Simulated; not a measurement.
System: InP, space group P6_3mc (No. 186), 8 atoms in the cell, relaxed with r2SCAN.

```cif
data_structure
_symmetry_space_group_name_H-M 'P6_3mc'
_symmetry_Int_Tables_number 186
_cell_length_a 4.1740
_cell_length_b 4.1740
_cell_length_c 13.6639
_cell_angle_alpha 90.000
_cell_angle_beta 90.000
_cell_angle_gamma 120.000
_cell_volume 206.16
loop_
_atom_site_label
_atom_site_type_symbol
_atom_site_symmetry_multiplicity
_atom_site_Wyckoff_symbol
_atom_site_fract_x
_atom_site_fract_y
_atom_site_fract_z
_atom_site_occupancy
In1 In 2 a 0.00000 0.00000 0.00011 1
In2 In 2 b 0.33333 0.66667 0.25001 1
P1 P 2 a 0.00000 0.00000 0.18719 1
P2 P 2 b 0.33333 0.66667 0.43770 1
```

Method: PBE, built-in PAW set, no spin polarisation, no spin-orbit coupling, 12×12×2 k mesh, 420 eV cutoff.

Predict the main features of the density of states.

There is a gap; over the k points computed it is 0.62 eV (direct to within 0.02 eV). Within the window shown, the tallest peak of the filled states lies 1.7 eV under the valence-band top, at about 7.5 states per eV and cell.

Spin-orbit coupling is left out, which matters for In. LDA, GGA and most meta-GGA functionals understate gaps. The usual form of InP is zincblende.

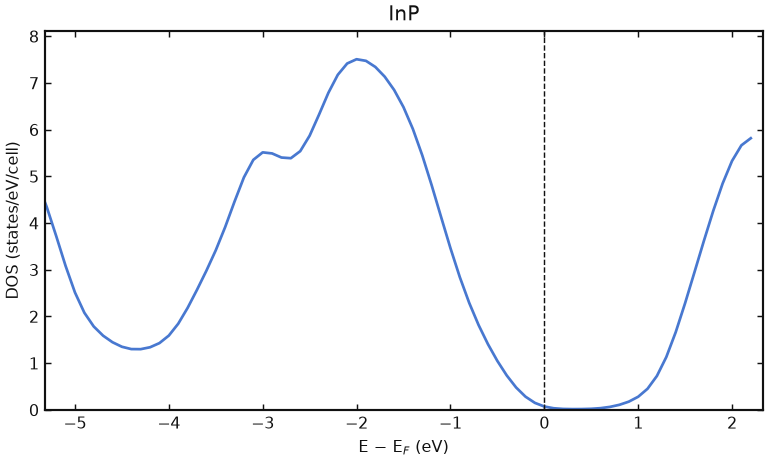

Density of states. Energies are counted from the Fermi level. The DOS curve is built from the levels of the k mesh with Gaussians 0.55 eV wide, which also blur the band edges; ripples of that width can come from the mesh.

Timing: the PBE band structure behind this (8 atoms in its input) took 23 s on 2 threads of AMD EPYC 7R13 (Zen 3). The command was `dft run input.yaml --threads 2 --pin off --max-ram 20275MiB --backend cpu --events-out ev --progress --plain --runs-dir out`. The host was shared with other jobs. The program was a development build.
